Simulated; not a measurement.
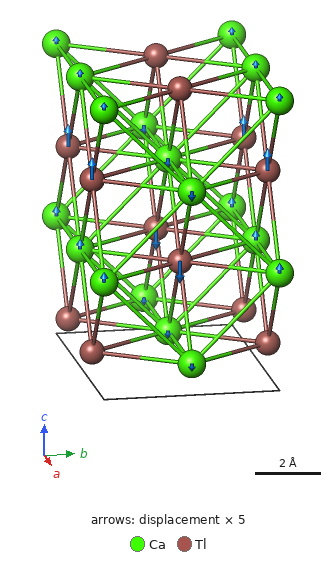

A relaxation of a slab of composition CaTl (cut from the Pm-3m phase). The starting structure is drawn; blue arrows show the displacements, magnified 5 times.

The picture is a ball-and-stick view of the 2 × 1 repeat of the cell, outlined in the plane, without the vacuum, seen slightly off an axis.

The slab is the (1 1 0) face of CaTl.

All numbers below come from DFT PBE, scalar-relativistic, plane waves, PAW. (plane-wave cutoff 420 eV; k-point mesh 9 × 6 × 1; occupations gaussian; smearing width 0.1 eV; no spin polarisation; dipole correction; atoms relaxed in a fixed cell; force threshold 0.02 eV/Å; at most 60 steps)

Q: Which element moves most?

A: Thallium: up to 0.15 Å, against 0.07 Å for calcium.

Q: What did the optimiser do to the structure, and how much energy did it gain?

A: The energy falls by 32.5 meV per cell of the calculation in 4 geometry steps. The largest force component goes from 0.2 to 0.0015 eV/Å. The largest moves relative to the layer's centre, 0.15 Å, are those of Tl atoms. By element the largest moves are Tl 0.15 Å, Ca 0.07 Å. The cell stays as it was. Among the contacts that change: Ca–Ca 3.900 → 3.805 Å, Ca–Ca 3.900 → 3.985 Å, Ca–Tl 3.377 → 3.301 Å, Ca–Tl 3.377 → 3.441 Å. Among the angles between lasting bonds that change: Ca–Tl–Ca 180.0° → 177.9°.

Cost: the PBE relaxation behind this (8 atoms in its input) took 2.9 min of wall time on 2 threads of Arm Neoverse V1, with a peak memory of 0.9 GiB. The command was `dft run input.yaml --threads 2 --pin off --max-ram 5632MiB --backend cpu --events-out ev --progress --plain --runs-dir out`. The host was shared with other jobs. The program was a development build.
